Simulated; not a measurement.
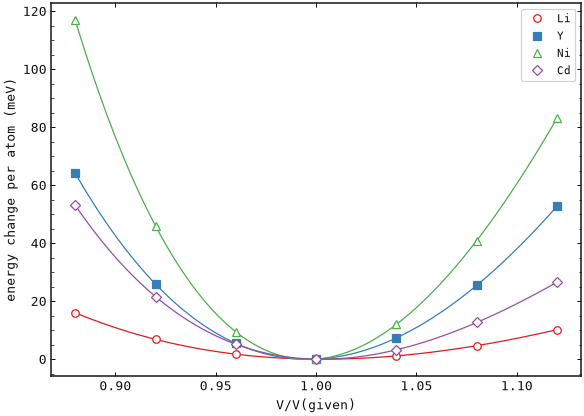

Plotted: energy change per atom against V/V(given), with one curve for each element, for Cd, Li, Ni and Y (all in space group Im-3m (No. 229)).

Computed with an electronic-structure code: plane-wave DFT, scalar-relativistic PAW made under PBE with cores redone for the functional, no dispersion; the given relaxed cell is scaled uniformly, energy at zero smearing counts from the unscaled cell, pressure at the given Fermi-Dirac smearing is positive in compression. Level: PBE, no spin polarisation.

wave cutoff 420 eV; smearing width 0.1 eV.

Settings that differ: Li: k mesh 21×21×21; Y: k mesh 12×12×12; Ni: k mesh 26×26×26; Cd: k mesh 14×14×14; V(given) differs: Li 20.19 Å³/atom, Y 33.10 Å³/atom, Ni 10.93 Å³/atom, Cd 23.36 Å³/atom.

Q: Order the curves by fitted bulk modulus, smallest first.

A: Li 14, Cd 35, Y 39, Ni 199 GPa.

Caveats: held non-magnetic: a magnetic state may lie lower (Ni).

The computed values:

Li:
```json
{"V/V(given)": "0.88", "energy change per atom (meV)": "15.99"}
{"V/V(given)": "0.92", "energy change per atom (meV)": "6.83"}
{"V/V(given)": "0.96", "energy change per atom (meV)": "1.72"}
{"V/V(given)": "1.00", "energy change per atom (meV)": "0.00"}
{"V/V(given)": "1.04", "energy change per atom (meV)": "1.13"}
{"V/V(given)": "1.08", "energy change per atom (meV)": "4.65"}
{"V/V(given)": "1.12", "energy change per atom (meV)": "10.18"}
```

Y:
```json
{"V/V(given)": "0.88", "energy change per atom (meV)": "64.08"}
{"V/V(given)": "0.92", "energy change per atom (meV)": "25.91"}
{"V/V(given)": "0.96", "energy change per atom (meV)": "5.43"}
{"V/V(given)": "1.00", "energy change per atom (meV)": "0.00"}
{"V/V(given)": "1.04", "energy change per atom (meV)": "7.34"}
{"V/V(given)": "1.08", "energy change per atom (meV)": "25.47"}
{"V/V(given)": "1.12", "energy change per atom (meV)": "52.73"}
```

Ni:
```json
{"V/V(given)": "0.88", "energy change per atom (meV)": "117"}
{"V/V(given)": "0.92", "energy change per atom (meV)": "46"}
{"V/V(given)": "0.96", "energy change per atom (meV)": "9"}
{"V/V(given)": "1.00", "energy change per atom (meV)": "0"}
{"V/V(given)": "1.04", "energy change per atom (meV)": "12"}
{"V/V(given)": "1.08", "energy change per atom (meV)": "41"}
{"V/V(given)": "1.12", "energy change per atom (meV)": "83"}
```

Cd:
```json
{"V/V(given)": "0.88", "energy change per atom (meV)": "53.08"}
{"V/V(given)": "0.92", "energy change per atom (meV)": "21.57"}
{"V/V(given)": "0.96", "energy change per atom (meV)": "5.15"}
{"V/V(given)": "1.00", "energy change per atom (meV)": "0.00"}
{"V/V(given)": "1.04", "energy change per atom (meV)": "3.23"}
{"V/V(given)": "1.08", "energy change per atom (meV)": "12.64"}
{"V/V(given)": "1.12", "energy change per atom (meV)": "26.56"}
```

Time and hardware: 28 timed runs behind this (PBE equation of state) needed 1.4 to 13 s of wall time each (median 2.5 s), on one thread (processor not recorded). The program was a development build.
